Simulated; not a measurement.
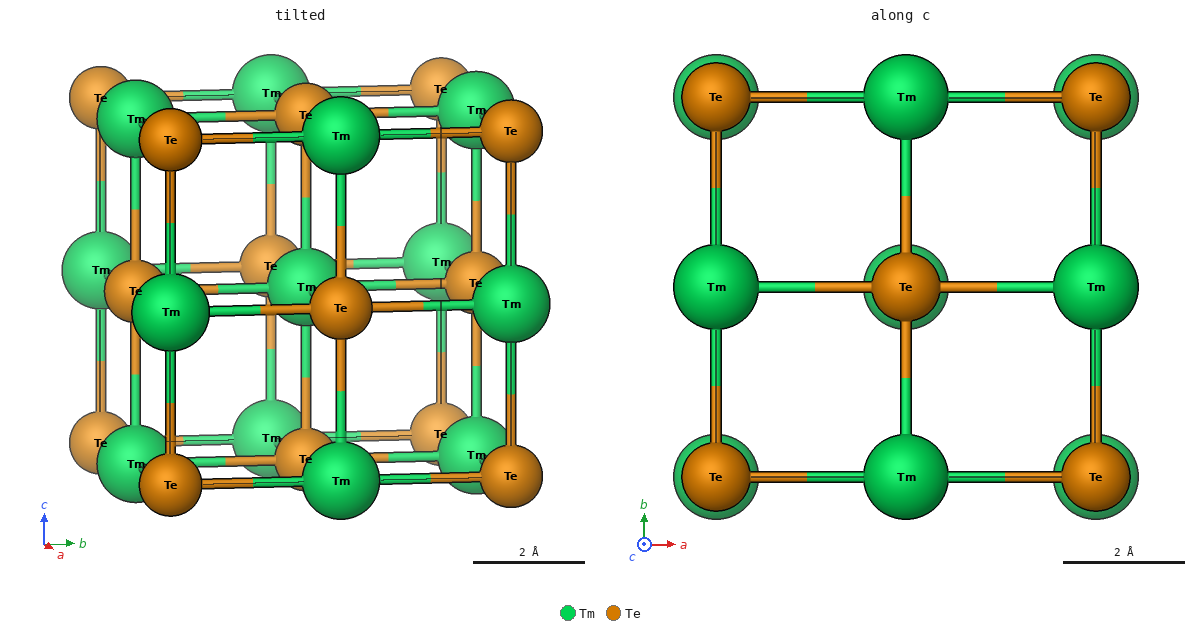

The crystal in a ball-and-stick representation, seen slightly off an axis and along the c axis. Thin lines show the conventional unit cell, with boundary atoms drawn in all their periodic places.

Unit-cell dimensions: a = 6.288 Å, b = 6.288 Å, c = 6.288 Å, α = 90.00°, β = 90.00°, γ = 90.00°.

### What is the formula unit?

TmTe. The cell holds 4 Tm, 4 Te, counting shared atoms by their share.

### Which Bravais lattice does it have?

Face-centred cubic.

### Which of the 230 space groups is it?

Fm-3m (No. 225), with Tm on 4b and Te on 4a.

### What is Tm bonded to?

Six Te in an octahedral arrangement at about 3.1 Å.

The structure was taken from a structure type known for this compound. Earlier steps of the study may have refined or changed the cell and positions. A calculation with the program used it as input.

The PBE single point behind this (2 atoms in its input) took 4.7 s of wall time on 2 threads (processor not recorded). The program was a development build.
